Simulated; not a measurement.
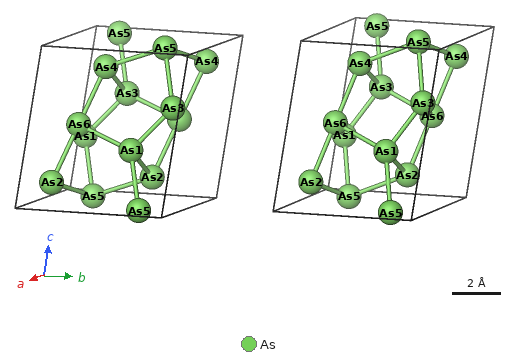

Two geometries of a crystal of As (a generated structure, set up in C2/c), drawn at one scale. One is the start of a relaxation, the other its converged end. The picture is a ball-and-stick view of the conventional cell (2 times the calculation's cell), seen slightly off an axis. Lengths and directions refer to the drawn axes.

All numbers below come from DFT PBE, scalar-relativistic, plane waves, PAW. Set-up: plane-wave cutoff 420 eV; k-point mesh 10 × 10 × 6; occupations gaussian; smearing width 0.1 eV; no spin polarisation; cell and atoms relaxed; force threshold 0.01 eV/Å; at most 80 steps.

Which of the two is the end point?

Answer. The right one is the relaxed one. The energy falls by 61.1 meV per cell of the calculation in 5 accepted moves (8 points after the start). Largest force component: 0.098 eV/Å at the start, 0.0022 eV/Å at the end. Pressure: 0.09 GPa at the start and 0.02 GPa at the end. The line search rejected the trial steps at points 3, 5 of the run, counted from 0. At 1 point the geometry stayed and the basis and grid were re-selected for the new cell (energy shift of 0.1 meV per cell of the calculation at most each time). The largest moves relative to the cell, 0.12 Å, are those of As1, As2, As3 and As4. As2 goes along [0 3 2]. The volume changes by −1.9 %, with a 5.957 → 5.960 Å (0.0 %), b 6.707 → 6.331 Å (−5.6 %), c 7.137 → 7.497 Å (+5.0 %), β 113.7° → 115.1°. Near-neighbour distances that change, for instance: As1–As2 2.746 → 2.682 Å, As1–As6 2.857 → 2.801 Å, As1–As3 2.524 → 2.575 Å, As1–As5 2.712 → 2.729 Å. Among the angles between lasting bonds that change: As2–As4–As6 123.6° → 134.7°, As2–As4–As5 108.4° → 97.4°, As1–As5–As2 86.2° → 80.3°. The space group stays C2/c (No. 15).

Cost: the PBE cell relaxation behind this (6 atoms in its input) took 19 min on one thread of Arm Neoverse N1, with a peak memory of 0.98 GiB. Command: `dft run input.yaml --threads 1 --pin off --max-ram 2560MiB --backend cpu --events-out ev --progress --plain --runs-dir out`. The host was shared, so the time is rough. The program was a development build.
